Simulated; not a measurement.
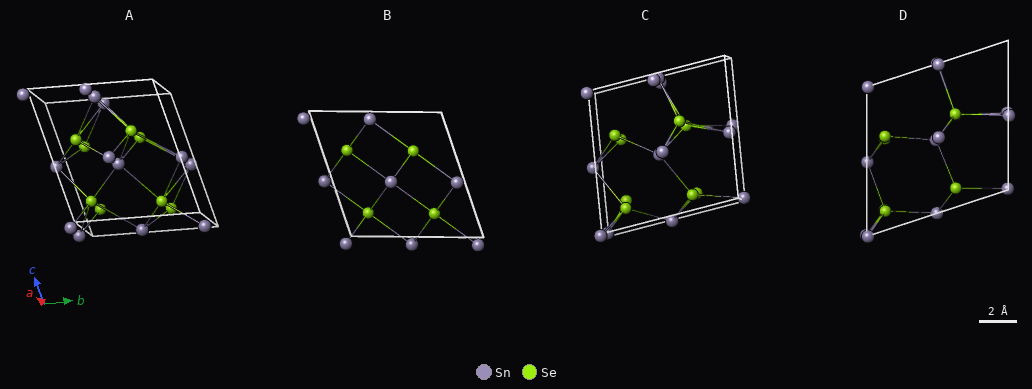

4 geometries from one relaxation of crystalline SnSe (built on the zincblende type), in shuffled order. Style: ball-and-stick. Shown: the cell of the calculation, reduced to other axes, along the a axis. Lengths and directions refer to the drawn axes.

Case: shaken.

All numbers below come from DFT, PBEsol, plane waves, PAW. Settings: plane-wave cutoff 420 eV; k-point mesh 2 × 2 × 2; occupations fermi dirac; smearing width 0.05 eV; no spin polarisation; cell and atoms relaxed; force threshold 0.01 eV/Å; at most 120 steps.

> Order the frames from highest to lowest energy.

D, C, A, B. They are steps 0, 8, 15, 27, at +369 meV per atom, +234 meV per atom, +69.7 meV per atom relative to the last. The energy falls by 369 meV per atom in 25 accepted moves (27 points after the start). The largest force component goes from 0.88 to 0.00046 eV/Å. Pressure: −0.27 GPa at the start and 0.00 GPa at the end. At 2 points the geometry stayed and the basis and grid were re-selected for the new cell (energy shift of 3.8 meV per atom at most each time). A Sn atom moves most relative to the cell: 0.60 Å along [2 −2 −3]. Largest moves by element: Sn 0.60 Å, Se 0.57 Å. The volume changes by −30.1 %, with a 9.278 → 8.333 Å (−10.2 %), b 9.334 → 8.333 Å (−10.7 %), c 9.378 → 8.333 Å (−11.1 %), α 61.4° → 90.0°, β 60.5° → 60.0°, γ 60.7° → 60.0°. Some distances before and after: Se–Sn 5.576 → 2.946 Å, Se–Sn 5.522 → 2.946 Å, Se–Sn 5.475 → 2.946 Å, Se–Sn 5.442 → 2.946 Å. New near contacts form: Se–Sn (5.27 → 2.95 Å), Se–Sn (5.31 → 2.95 Å), Se–Sn (5.39 → 2.95 Å), Se–Sn (5.40 → 2.95 Å). Bond angles that change, for instance: Sn–Se–Sn 106.3° → 180.0°, Sn–Se–Sn 106.6° → 180.0°, Se–Sn–Se 107.0° → 180.0°. The space group (tolerance 0.01 Å) goes from P1 (No. 1) to Fm-3m (No. 225). Cost: 53 s on 1 × NVIDIA H100 80GB HBM3 with 2 threads of AMD EPYC 7R13 Processor (Zen 3), on a shared host, peak memory 1.4 GiB.
